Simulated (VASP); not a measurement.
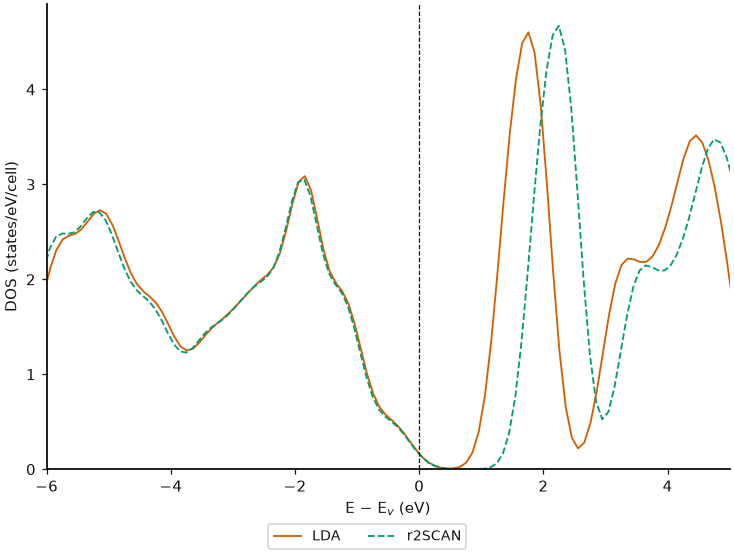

Total densities of states of fluorite-type TiO₂, space group Fm-3m (No. 225), 3 atoms in the primitive cell, relaxed with r2SCAN (cubic a = 4.794 Å), by two methods on the same cell. The DOS curves are built from the levels of the k mesh with Gaussians 0.55 eV wide, which also blur the band edges; ripples of that width can come from the mesh. Each is counted from its own valence-band top.

Q: How do the methods compare?

A: LDA gives a gap of 1.00 eV and r2SCAN gives a gap of 1.55 eV.

Settings. LDA: VASP PAW recommended LDA set, no spin polarisation, no spin-orbit coupling, 10×10×10 k mesh, 520 eV cutoff, Gaussian smearing of 0.01 eV (VASP). r2SCAN: VASP PAW recommended PBE set, no spin polarisation, no spin-orbit coupling, 10×10×10 k mesh, 520 eV cutoff, Gaussian smearing of 0.01 eV (VASP).

Gaps are the smallest over all k points computed. The cell is at −9 GPa in LDA and 2 GPa in r2SCAN. LDA, GGA and most meta-GGA functionals understate gaps. The usual form of TiO2 is rutile or anatase. r2SCAN: the PAW data sets were made with another functional.

Wall-clock times with 3 atoms in the input: LDA single point, 48 s; r2SCAN single point, 2.1 min. They ran on one MPI rank of Intel Xeon Platinum 8488C. Launch command: `mpirun -np 1 vasp_std`. Each time covers all that its run computed. The hosts were shared with other jobs.
